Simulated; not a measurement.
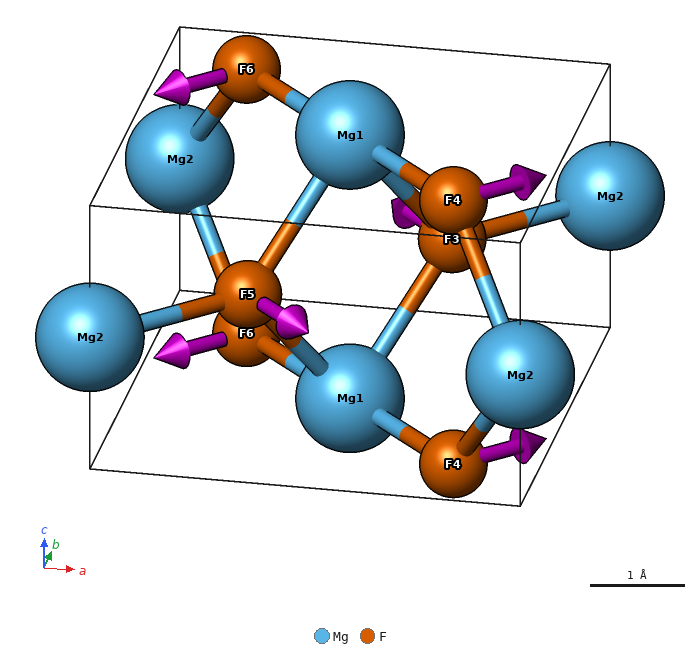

The lowest optical mode of crystalline MgF₂ (a generated structure), space group P4₂/mnm (No. 136), at the zone centre. The purple arrows give the relative displacements of the atoms. Style: ball-and-stick. Shown: the cell of the calculation, from a free direction.

These are results of DFT PBE, scalar-relativistic, plane waves, PAW, not measurements. Settings: plane-wave cutoff 420 eV; k-point mesh 6 × 6 × 8; occupations fixed; no spin polarisation.

Frequencies are those without the non-analytic (LO–TO) term.

Q: Is this crystal at a minimum with respect to the drawn distortion?

A: Yes: this softest mode has a real frequency, and so have all others here. That speaks for this wave vector alone: the rest of the zone isn't judged here. This is the B₁g mode at 93 cm⁻¹, the lowest optical level, Raman-active by symmetry. The Mg atoms stay at rest; atoms of one kind move against one another, with no net shift of their sublattice; the F–Mg bond lengths don't change to first order, so for these it is a bending, tilting or sliding motion.

Cost: the PBE phonon run behind this took 8.3 min of wall time on one thread of Intel Xeon at 2.7 GHz, with a peak memory of 1.2 GiB. The command was `dft run input.yaml --threads 1 --pin off --max-ram 2560MiB --backend cpu --events-out ev --progress --plain --runs-dir out`. The host was shared with other jobs. The program was a development build.
